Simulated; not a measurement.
Cr$_{2}$B

```
Cr B
1.0
     5.13610    0.00000    0.00000
     0.00000    5.13610    0.00000
     0.00000    0.00000    5.13610
Cr B
8 4
Cartesian
  1.2840 1.2840 1.2840
  3.8521 3.8521 1.2840
  3.8521 1.2840 3.8521
  1.2840 3.8521 3.8521
  3.8521 1.2840 1.2840
  1.2840 3.8521 1.2840
  1.2840 1.2840 3.8521
  3.8521 3.8521 3.8521
  0.0000 0.0000 0.0000
  2.5680 2.5680 0.0000
  2.5680 0.0000 2.5680
  0.0000 2.5680 2.5680
```

Space group Fm-3m; built by placing these elements on a known structure type; computed pressure about −19 GPa in this cell; computed without spin polarisation.

Level of theory: DFT, PAW plane waves, r2SCAN.

Core electrons are frozen (PAW), and the valence fields are smoothed inside the atomic spheres.

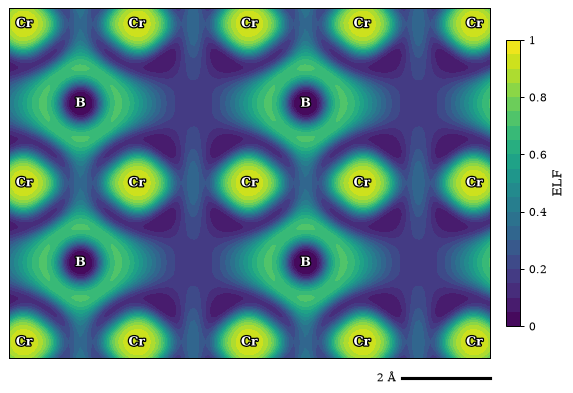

Figure 1. ELF on the (110) plane of the conventional cell.

> Interpret the plot.

The plane passes through Cr and B nuclei.
Cr–B (2.22 Å): the ELF peaks at about 0.70 in the valence shell of B, 0.8 Å from its nucleus, and is about 0.30 at the midpoint.
The features right at Cr lie inside the PAW spheres, where the map follows smoothed inner orbitals and isn't to be read closely.

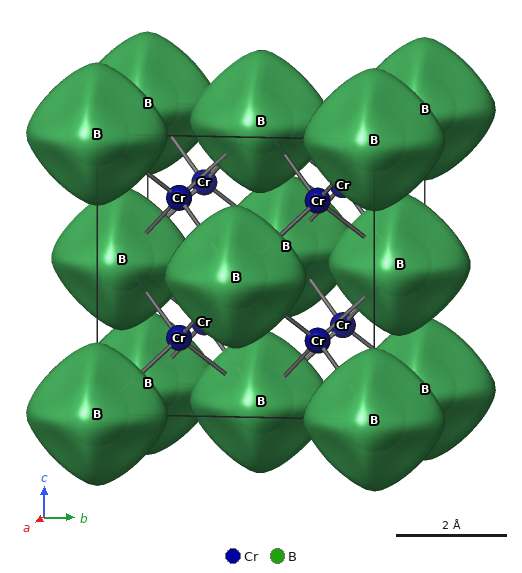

Figure 2. Isosurface of the ELF at 0.55 (green), seen slightly off an axis. Core shells are left out. Sticks mark near contacts.

> Where are the electrons localised?

The surface consists of four regions wrapped around B (the valence shell of each), counted in one cell of 12 atoms. Regions shared between cells count once.

> How much charge does the calculation move between the atoms?

Electrons move from Cr towards B. Bader charges: Cr +0.71 and B −1.42 e.

> Does the calculation give a band gap?

It has no gap at the Fermi level in this calculation.

The run behind this (3 atoms in its input) took 41 s of wall time on one thread (processor not recorded). The program was a development build.
